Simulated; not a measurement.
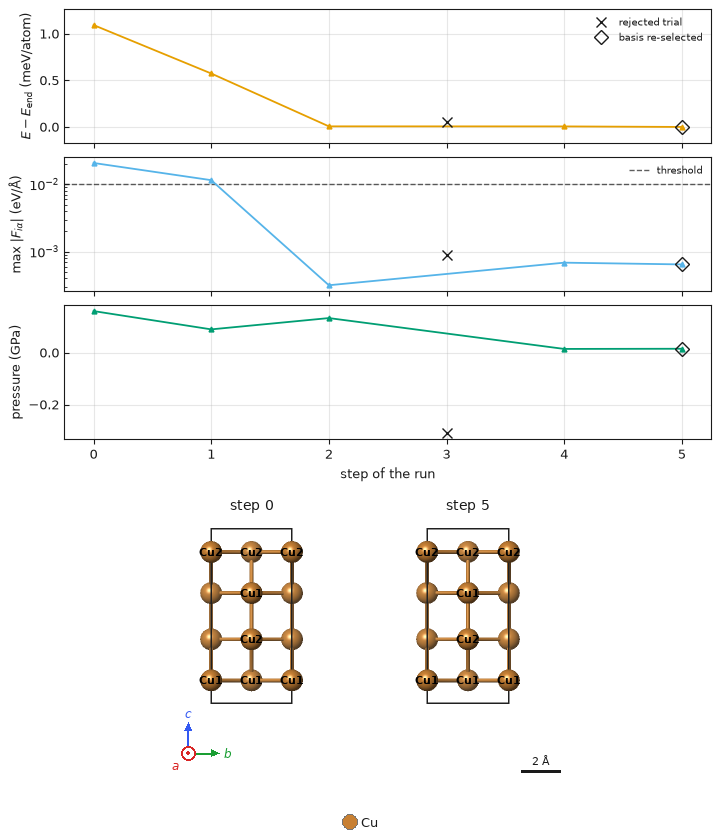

First and last geometry of a relaxation of solid Cu (built on the alpha-gallium_64 type), with the history of the run. Style: ball-and-stick. Shown: the conventional cell (4 times the calculation's cell), along the a axis. Lengths and directions refer to the drawn axes.

Case: alpha-gallium type (Cmce, No. 64).

Computed with DFT PBEsol, scalar-relativistic, plane waves, PAW. Set-up: plane-wave cutoff 420 eV; k-point mesh 26 × 26 × 26; occupations gaussian; smearing width 0.1 eV; no spin polarisation; cell and atoms relaxed; force threshold 0.01 eV/Å; at most 80 steps.

**Did the run converge, and what did it change?**

It converged. No atom moves by more than 0.005 Å relative to the cell. The drawn cell changes as follows: a 2.543 → 2.516 Å (−1.1 %), b 4.159 → 4.205 Å (+1.1 %), c 8.987 → 8.994 Å (+0.1 %); the volume changes by +0.1 %. Some distances before and after: Cu1–Cu1 2.543 → 2.516 Å, Cu1–Cu1 (another image) 2.437 → 2.450 Å, Cu1–Cu2 2.466 → 2.462 Å. The space group stays Fmmm (No. 69). After 3 accepted moves (5 points after the start) the energy has fallen by 1.1 meV per atom. The largest force component goes from 0.021 to 0.00065 eV/Å. The pressure goes from 0.16 to 0.02 GPa. The line search rejected the trial step at point 3 of the run, counted from 0. The SCF was repeated once at an unchanged geometry on a basis and grid sized afresh for the cell, which shifted the energy by less than 0.05 meV per atom at most. The run took about 8 core-minutes on a shared host.
